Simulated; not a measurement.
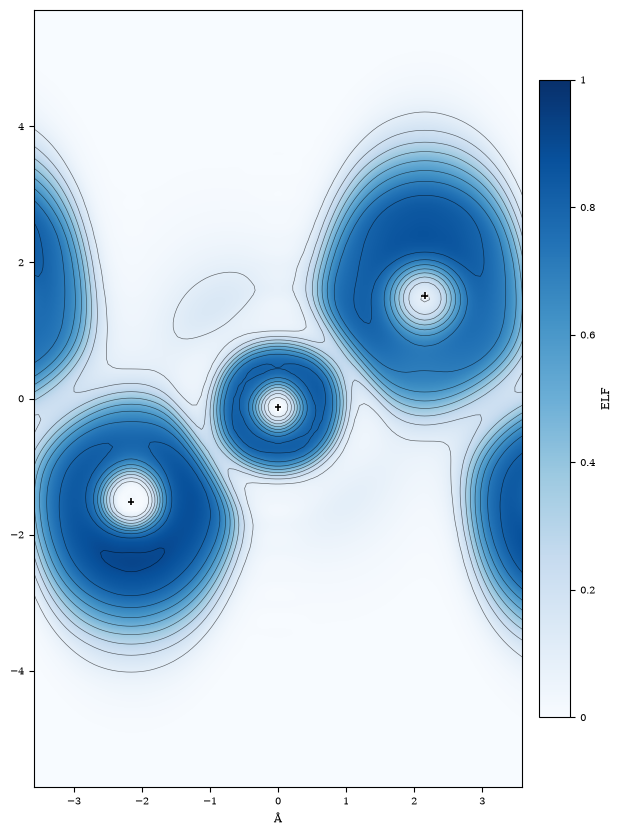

The ELF on a plane through atoms (crosses mark nuclei in the plane).

Theory: DFT PBE, scalar-relativistic, plane waves, PAW.

Candidates:
A. Ge, a = 3.59 Å, b = 3.59 Å, c = 3.01 Å, α = 90.00°, β = 90.00°, γ = 90.00°. Space group I4/mmm; a structure generated by program, which may or may not match a known phase.
B. GaAs, a = 4.09 Å, b = 4.09 Å, c = 23.80 Å, α = 90.00°, β = 90.00°, γ = 120.00°. A structure generated by program, which may or may not match a known phase.
C. ZrSeS, a = 3.74 Å, b = 3.74 Å, c = 29.99 Å, α = 90.00°, β = 90.00°, γ = 120.00°. A structure generated by program, which may or may not match a known phase.

> Which candidate gave the map?

Candidate C: ZrSeS on the (110) plane of the calculation cell, a cut from vacuum to vacuum, which holds Zr, Se and S. Zr–S (2.57 Å): the ELF peaks at about 0.85 in the valence shell of S, 0.8 Å from its nucleus, and is about 0.40 at the midpoint. Zr–Se (2.71 Å): the ELF is about 0.45 at the midpoint.

Wall times: PBE single point (3 atoms), 94 s; PBE cell relaxation (2 runs), 91 s to 1.7 min each. They ran on one thread of Arm Neoverse V2. The times give a sense of scale, and aren't a controlled comparison. The hosts were shared, and the program was a development build.
